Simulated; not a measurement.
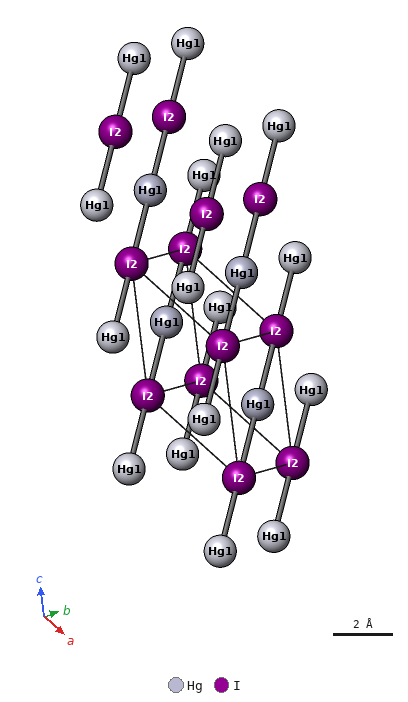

Figure 1. The input geometry (ball-and-stick view of the reduced cell, repeated 1 × 1 × 2, seen slightly off an axis; neighbours outside the cell are drawn fainter; atoms are numbered from 1 in the order of the input). Near neighbours in the crystal (not all of them lie inside the picture): Hg has 2 I at 2.89 Å; I has 2 Hg at 2.89 Å.

# Single-point calculation, with input and output: HgI

The run: single-point calculation of HgI (2 atoms in the cell). Method and program: DFT, PBE, plane waves, PAW, no spin polarisation.

The structure was made by swapping elements on the sites of another compound; it need not be a known phase. Figures and captions count atoms from 1; the log counts them from 0 in places.

**The input**
```yaml
crystal:
  lattice:
    - [3.9349961031, -2.8812183848, -0.211493417]
    - [3.9349961031, 2.8812183848, -0.211493417]
    - [-3.4403456583, 0.0, 4.123425292]
  atoms:
    - { symbol: Hg, position: [0.5, 0.5, 0.5] }
    - { symbol: I, position: [0.0, 0.0, 0.0] }
basis:
  ecutwfc: 420
  ecutrho_ratio: 9
kpoints:
  mp_grid: { grid: [14, 14, 14] }
hamiltonian:
  xc: pbe
scf:
  occupations: { method: tetrahedron }
output:
  forces: true
  eigenvalues: true
  stress: true
```

Run on 1 thread of Intel Xeon (Granite Rapids), 192 GiB of memory available, shared host.

Launched with:
```bash
dft run input.yaml --threads 1 --pin off --max-ram 2560MiB --backend cpu --events-out ev --progress --plain --runs-dir out
```

**Output**
```
Warning: output.forces, output.stress, relax.cell or npt_langevin: where a Kohn–Sham band that disperses or a degenerate level is filled in part under the method tetrahedron, the forces or the stress that this run publishes need not agree with its energy (scf.occupations.method in the input reference, under Limitations); prefer a smearing scheme for the forces or the stress
Engine: dft, x86_64-unknown-linux-gnu
Pseudopotentials: kind: paw
Pseudopotential: Hg, paw, valence charge 20, recommended cutoff 420 eV (normal), Hg.paw
Pseudopotential: I, paw, valence charge 17, recommended cutoff 420 eV (normal), I.paw
Functional definition: PBE
  parameter kappa = 0.804
  parameter beta = 0.06672455060314922
  exchange = pbe_x(kappa = kappa, mu = beta*pi^2/3)
  correlation = pbe_c(beta = beta)
Crystal: 2 atoms, lattice volume = 89.307 Å³
Basis set: ecut = 420 eV, 1721 PW (Γ), exchange–correlation on 100×100×108 points (8 copies of the dense FFT grid, shifted against one another)
Bands: 23, of which v1, the nominal top of the filled ones, is band 19 counted from 1 (18 counted from 0)
Symmetry: 4 space group operations
Space group: C2/m (ITA 12), of the structure as read, at distance tolerance 4.5e-5 Å
k-points: 744 of 2744
Non-local potential: Hg, projectors of the file, l = 0: 3, l = 1: 2, l = 2: 2, l = 3: 1
Non-local potential: I, projectors of the file, l = 0: 2, l = 1: 2, l = 2: 2, l = 3: 2
PAW form: soft (Blöchl's): semilocal exchange-correlation on the pseudo side does not see the compensation charge
PAW one-centre angular grid: Hg, 590 points (default); XC on 64 Gauss nodes
PAW one-centre angular grid: I, 590 points (default); XC on 64 Gauss nodes
Initial density: superposition of atomic densities (neutral atoms: chi_scale 0, normalization atom), corrected by the library's trained network
Initial wavefunctions: pseudopotential atomic-orbital guess
Functional: x = pbe(κ = 0.804, μ = 0.2195149727645171), c = pbe(β = 0.06672455060314922)
SCF iter   1: F=—  HF=-21326.683236 eV  |F-HF|=—  |Δ(HF+E_count)|=         —  Δρ=3.11e-3  dr2=1.60e-2  ethr=1.77e-3  ⟨swp⟩=7.2  Hψ=86301  notcnv=0
preconditioner: auto → none  [metal: no gap  n_scr=18 (ndim 8)  ℏωp=17.1 eV  f_vac=0.234  sad-step TF]
SCF iter   2: F=—  HF=-21326.681151 eV  |F-HF|=—  |Δ(HF+E_count)|=   2.09e-3  Δρ=1.91e-3  dr2=7.20e-3  ethr=4.33e-5  ⟨swp⟩=2.2  Hψ=33455  notcnv=0  defer=161
SCF iter   3: F=—  HF=-21326.679764 eV  |F-HF|=—  |Δ(HF+E_count)|=   1.39e-3  Δρ=3.60e-4  dr2=1.67e-4  ethr=1.95e-5  ⟨swp⟩=2.8  Hψ=27483  notcnv=0  defer=161
SCF iter   4: F=—  HF=-21326.679881 eV  |F-HF|=—  |Δ(HF+E_count)|=   1.17e-4  Δρ=1.28e-4  dr2=1.99e-5  ethr=4.52e-7  ⟨swp⟩=3.6  Hψ=35489  notcnv=0  defer=161
SCF iter   5: F=—  HF=-21326.679880 eV  |F-HF|=—  |Δ(HF+E_count)|=   2.66e-7  Δρ=4.31e-5  dr2=2.42e-6  ethr=5.38e-8  ⟨swp⟩=3.1  Hψ=33951  notcnv=0  defer=161
SCF iter   6: F=—  HF=-21326.679880 eV  |F-HF|=—  |Δ(HF+E_count)|=   3.32e-7  Δρ=1.33e-5  dr2=2.78e-7  ethr=6.54e-9  ⟨swp⟩=3.2  Hψ=34097  notcnv=0  defer=161
SCF iter   7: F=-21326.679880 eV  HF=-21326.679880 eV  |F-HF|=9.00e-9  |Δ(HF+E_count)|=   4.90e-8  Δρ=5.29e-6  dr2=2.42e-8  ethr=2.70e-10  ⟨swp⟩=5.7  Hψ=62363  notcnv=0
SCF 1 converged in 7 iterations: F = -21326.679880 eV  dr2 = 2.42e-8
  greatest PAW one-centre occupation: 1.000 electrons in one spin orbital (limit 2), on the Hg atom at site 0 (counted from 0), in its partial waves of l = 0
SCF converged after 7 iterations
Stability not checked: this state was not tested for a lower state beside it, because cold or Methfessel-Paxton smearing, or corrected tetrahedra, fill the levels in a way that the test cannot read (fill_not_monotonic; see scf.lower_state_search)
Free energy (F): -21326.679880 eV
Harris-Foulkes:  -21326.679880 eV  (|F-HF|=9.00e-9)
Internal energy: -21326.679880 eV  (E = F + TS)
E sigma→0 (E₀):  -21326.679880 eV
Fermi energy:    5.132060 eV
--- Per-component energies (eV) ---
  E_band       = -965.349905
  E_kinetic    = 792.247860
  E_local      = -5833.314062  (includes V_loc(G=0)·N_el)
  E_nonlocal   = -18.286608
  E_hartree    = 2671.141981
  E_xc         = -347.429797
  E_vxc        = -389.224133  (∫ρ·V_xc dr)
  E_paw        = -14761.009041  (= ΣΔE_a)
  E_vpaw       = -859.067000  (= ΣTr[D̂ρ^β])
  E_aug_tail   = -0.000001  (compensation charges beyond the density's cutoff)
  E_ewald      = -3830.030211
  E_smearing   = -0.000000  (= −TS)
  E_closure    = 0.000000  (closes the sum)
  Σ components = -21326.679880   (vs F -21326.679880, Δ=0.00e0)
--- Forces (eV/Å), atoms counted from 1 ---
  atom   1  Hg    -0.00000000     0.00000000     0.00000000
  atom   2  I     -0.00000000     0.00000000    -0.00000000
  max |Σ_I F_I| component: 6.31e-29 eV/Å
--- Stress (GPa, compression-positive) ---
        0.035338       0.000000       0.046843
        0.000000      -0.083615       0.000000
        0.046843       0.000000       0.015762
  P = ⅓ Tr σ = -0.0108 GPa (-0.108 kbar)
--- Band table (eV; the first three rows and the last of 744) ---
  k-point 0: bands = ["-108.9743", "-57.4980", "-57.3973", "-57.3942", "-39.9095", "-39.8391", "-39.8365", "-39.6249", "-39.6249", "-7.5545", "-0.9412", "-0.9345", "-0.9024", "-0.7692", "-0.7183", "2.1729", "2.8562", "3.5260", "3.5569", "10.5195", "10.6599", "11.3689", "12.1134"]
  k-point 1: bands = ["-108.9743", "-57.4980", "-57.3973", "-57.3942", "-39.9095", "-39.8391", "-39.8365", "-39.6249", "-39.6249", "-7.5406", "-0.9445", "-0.9426", "-0.9367", "-0.7691", "-0.7187", "1.8755", "3.1521", "3.5233", "3.6623", "10.2407", "10.2855", "11.6830", "12.2858"]
  k-point 2: bands = ["-108.9743", "-57.4980", "-57.3973", "-57.3942", "-39.9094", "-39.8391", "-39.8365", "-39.6249", "-39.6249", "-7.5008", "-1.0668", "-0.9477", "-0.9435", "-0.7677", "-0.7198", "1.4724", "3.3754", "3.5159", "4.1490", "9.5976", "9.8345", "11.9655", "12.5921"]
  k-point 743: bands = ["-108.9743", "-57.4981", "-57.3973", "-57.3942", "-39.9091", "-39.8391", "-39.8364", "-39.6249", "-39.6249", "-7.2430", "-1.8552", "-1.0019", "-0.9996", "-0.7338", "-0.7242", "0.7669", "3.4750", "3.5754", "7.4135", "7.6124", "8.4945", "10.3524", "13.4653"]
```

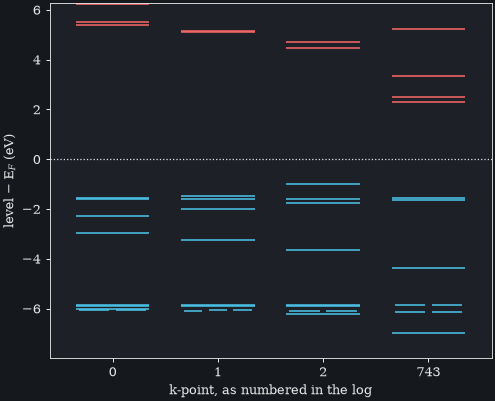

Figure 2. Kohn–Sham levels near the Fermi level (dotted) at the few k-points that the log prints; levels within 0.02 eV of each other stand side by side. The system is metallic on the full mesh.

**Summary**

```csv
quantity,value
outcome,converged
space group (tolerance 0.01 Å),Immm (71)
electrons treated,37
free energy,−21326.6799 eV
Fermi energy,5.132 eV
gap on the k-point mesh,none (metallic)
pressure,−0.01 GPa
largest force (length of the vector),under 0.001 eV/Å
wall time,34 s
peak memory,1.3 GiB
```

**Remarks**

Settings chosen away from the usual ones: scf.occupations.width removed; scf.occupations.method set to tetrahedron (from gaussian); basis.ecutrho_ratio set to 9. The program warns: forces and stress from tetrahedron occupations may miss the slope of the energy. Spin–orbit coupling is left out, which matters for Hg. The cell holds an odd number of electrons but the run has no spin polarisation, so it comes out as a metal.
